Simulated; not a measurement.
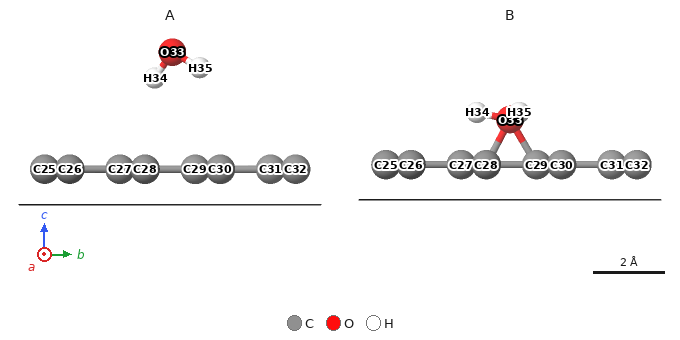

Two geometries of a slab of composition H2C32O, drawn at one scale. One is the start of a relaxation, the other its converged end. Style: ball-and-stick. Shown: the cell of the calculation, outlined in the plane, without the vacuum (origin shifted), along the a axis.

All numbers below come from DFT PBE-D3(BJ), scalar-relativistic, plane waves, PAW. Settings: plane-wave cutoff 420 eV; k-point mesh 2 × 2 × 1; occupations fermi dirac; smearing width 0.02 eV; no spin polarisation; atoms relaxed in a fixed cell; force threshold 0.03 eV/Å; at most 60 steps.

Which one is relaxed?

Answer. Structure A is the relaxed one. It is H2O on graphene monolayer, set down by a guess. The run was meant to prepare an end point of a later path (molecule hop) calculation, from a guessed geometry; whether the relaxed structure still is that end point isn't judged here. The atom that moves furthest relative to the structure's centre is the O atom (2.08 Å at 23° to the normal (+c side)). By element the largest moves are O 2.08 Å, H 1.43 Å, C 0.15 Å. The lattice vectors keep their values. Among the contacts that change: C–O 1.448 → 3.543 Å, C–O 1.487 → 3.520 Å, H–O 0.959 → 0.970 Å. Near contacts open: C–O (1.45 → 3.54 Å), C–O (1.49 → 3.52 Å). After 20 accepted moves (22 points after the start) the energy has fallen by 9.711 eV per cell of the calculation. Largest force component: 16 eV/Å at the start, 0.023 eV/Å at the end. The line search rejected the trial steps at points 12, 14 of the run, counted from 0. The forces were under the threshold at step 13 (counted from 0), but the run went on from there.

Cost: the PBE-D3(BJ) relaxation behind this (35 atoms in its input) took 82 s (wall time) on 2 threads of AMD EPYC 9B45 (Zen 5), with a peak memory of 1.8 GiB. The command was `dft run input.yaml --threads 2 --pin off --max-ram 5120MiB --backend cpu --events-out ev --progress --plain --runs-dir out`. The host was shared with other jobs. The program was a development build.
